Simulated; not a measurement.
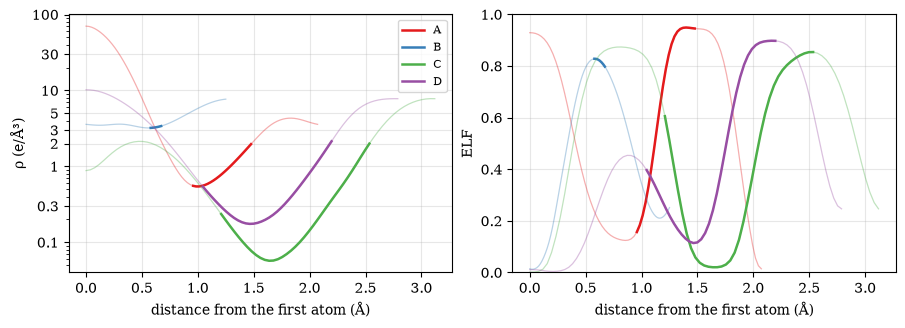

Rb2CuPbN6O12. Valence charge density (pseudo) and ELF along straight lines between neighbouring atoms. Thin, pale parts lie inside the atomic spheres.

Space group Fmmm; computed pressure about 2 GPa in this cell; Hubbard U of 6 eV on Cu d only; spin-polarised.

These are results of DFT, PBE+U, plane-wave PAW, default files, scalar-relativistic, not measurements.

In a PAW calculation such maps are meaningful between the atoms, not at the nuclei.

> Which curve belongs to which contact (Cu–N, N–O, Pb–O and Rb–O)? The first atom named is at distance zero.

Curve A: Cu–N (2.07 Å): the density is about 0.55 e/Å³ at the midpoint; the ELF peaks at about 0.95 in the valence shell of N, 0.7 Å from its nucleus, and is about 0.25 at the midpoint. Curve B: N–O (1.25 Å): the density is about 3.3 e/Å³ at the midpoint; the ELF peaks at about 0.85 between the atoms (inside overlapping PAW spheres, so only a guide), as expected for a covalent bond. Curve C: Rb–O (3.12 Å): the density is about 0.06 e/Å³ at the midpoint; the ELF is about 0 at the midpoint; a largely ionic contact. Curve D: Pb–O (2.79 Å): ρ is about 0.18 e/Å³ halfway; the ELF is about 0.15 at the midpoint (no localised pair shows between them).

Time and hardware: the run behind this (22 atoms in its input) took 8.2 min of wall time on 4 threads of Arm Neoverse V2. Command: `dft run input.yaml --threads 4 --pin off --max-ram 8192MiB --backend cpu --events-out ev --progress --plain --runs-dir out`. The host was shared, so the time is rough. The program was a development build.
